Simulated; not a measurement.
System: CeRu2.

```cif
data_structure
_symmetry_space_group_name_H-M 'P 1'
_symmetry_Int_Tables_number 1
_cell_length_a 3.5361
_cell_length_b 3.5361
_cell_length_c 8.5975
_cell_angle_alpha 90.000
_cell_angle_beta 90.000
_cell_angle_gamma 90.000
_cell_volume 107.50
loop_
_atom_site_label
_atom_site_type_symbol
_atom_site_fract_x
_atom_site_fract_y
_atom_site_fract_z
_atom_site_occupancy
Ru1 Ru 0.00000 0.00000 0.33300 1
Ru2 Ru 0.50000 0.50000 0.83300 1
Ru3 Ru 0.00000 0.00000 0.66700 1
Ru4 Ru 0.50000 0.50000 0.16700 1
Ce1 Ce 0.00000 0.00000 0.00000 1
Ce2 Ce 0.50000 0.50000 0.50000 1
```

Space group I4/mmm; built by placing these elements on a known structure type; not relaxed (largest force 0.5 eV/Å); computed pressure about −6 GPa in this cell; computed without spin polarisation; no Hubbard U on the f states and no spin–orbit coupling.

Level of theory: DFT, PAW plane waves, r2SCAN.

Predict the electron localisation function between the atoms.

Answer. Ce–Ru (2.86 Å): the ELF is about 0.20 at the midpoint: no shared electron pair shows on this line.
Ru–Ru (2.87 Å): the ELF is about 0.30 at the midpoint; no localised pair shows between them.

Metal or insulator at this level of theory?

Answer. It has no gap at the Fermi level at this level of theory.

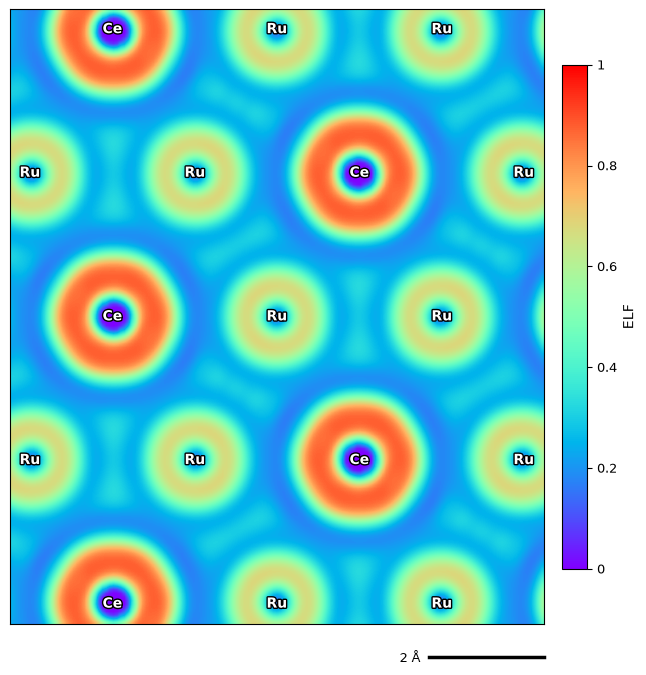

Computed electron localisation function on the (11̄0) plane of the conventional cell. 

In a PAW calculation such maps are meaningful between the atoms, not at the nuclei.

Timing: the run behind this (3 atoms in its input) needed 43 s on one thread (processor not recorded). The program was a development build.
